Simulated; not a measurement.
C$_{62}$N (cell charge −1, with a compensating background) (cell with a defect), 63 atoms, a = 7.14 Å, b = 7.14 Å, c = 7.14 Å, α = 90.00°, β = 90.00°, γ = 90.00°.

PAW files of the earlier set (soft_1); spin-polarised.

Level of theory: DFT PBE, scalar-relativistic, plane waves, PAW.

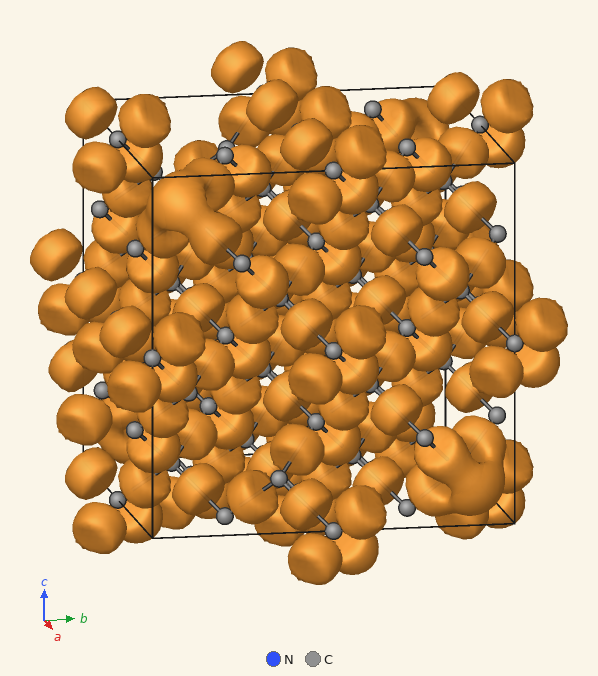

C$_{62}$N (cell charge −1, with a compensating background) (cell with a defect). Isosurface of the electron localisation function at 0.7 (orange), seen slightly off an axis. Core shells and regions of very low density are left out. Sticks mark near contacts.

In a PAW calculation such maps are meaningful between the atoms, not at the nuclei.

> Where are the electrons localised?

The ELF exceeds this value in 112 regions between bonded C–C atoms (shared pairs), three regions on C in which the atom's valence shell and bonds are merged and one region on N in which the atom's valence shell and bonds are merged, counted in one cell of 63 atoms. Any copies at cell faces, edges or corners count once.

Values along some short contacts:
C–N (1.48 Å): the ELF peaks at about 0.90 between the atoms, as expected for a shared electron pair. C–C (1.49 Å): the ELF peaks at about 0.95 between the atoms, as expected for localised, covalent bonding.

Cost: the PBE relaxation behind this (63 atoms in its input) needed 25 s of wall time on 8 threads of Intel Xeon Platinum 8488C (Sapphire Rapids), with a peak memory of 2.4 GiB. The command was `dft run input.yaml --threads 8 --pin off --max-ram 24576MiB --backend cpu --events-out ev --progress --plain --runs-dir out`. The host was shared, so the time is rough. The program was a development build.
